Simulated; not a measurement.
System: SiTe₂ (a slab or sheet, periodic in two directions).

Starting cell:
```
CELL_PARAMETERS angstrom
3.75080 0.00000 0.00000
-1.87540 3.24830 0.00000
0.00000 0.00000 32.00000
ATOMIC_POSITIONS crystal
Si 0.00000 0.00000 0.50000
Te 0.33333 0.66667 0.55078
Te 0.66667 0.33333 0.44922
```

Computed with an electronic-structure code: a free-standing sheet under strain in its plane, atoms relaxed at each strain, energy counts from the given unstrained cell, the sheet is isolated along c, plane waves with PAW datasets, Γ-centred k mesh. Level: PBE with D3(BJ), no spin polarisation.

- wave cutoff: 420 eV
- k mesh: 15×15×1
- occupations: Gaussian
- smearing width: 0.1 eV
- boundary: isolated
- strain kind: biaxial

What does the calculation give for the energy change against strain? The strain takes the values −4, −2, 0, 2, 4, 7 %.

The energy rises on both sides of the starting structure, which is therefore the lowest of these points. The energy change is 131 meV/cell at strain −4 % and 295 meV/cell at 7 %; the lowest computed point is at strain 0 % (0 meV/cell), and no other minimum shows.

```tsv
strain (%)	energy change (meV/cell)
-4	131
-2	31
0	0
2	27
4	104
7	295
```

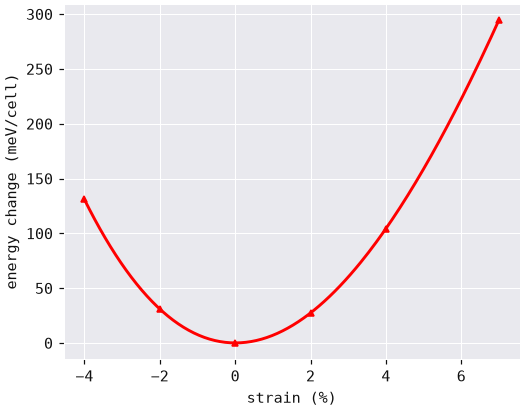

Wall times with 3 atoms in the input: PBE+D3(BJ) relaxation (5 runs), 45 to 60 s each on one thread (processor not recorded); PBE+D3(BJ) cell relaxation, 60 s on one thread of Arm Neoverse V2. This isn't a like-for-like benchmark. Some hosts were shared with other jobs. The program was a development build.
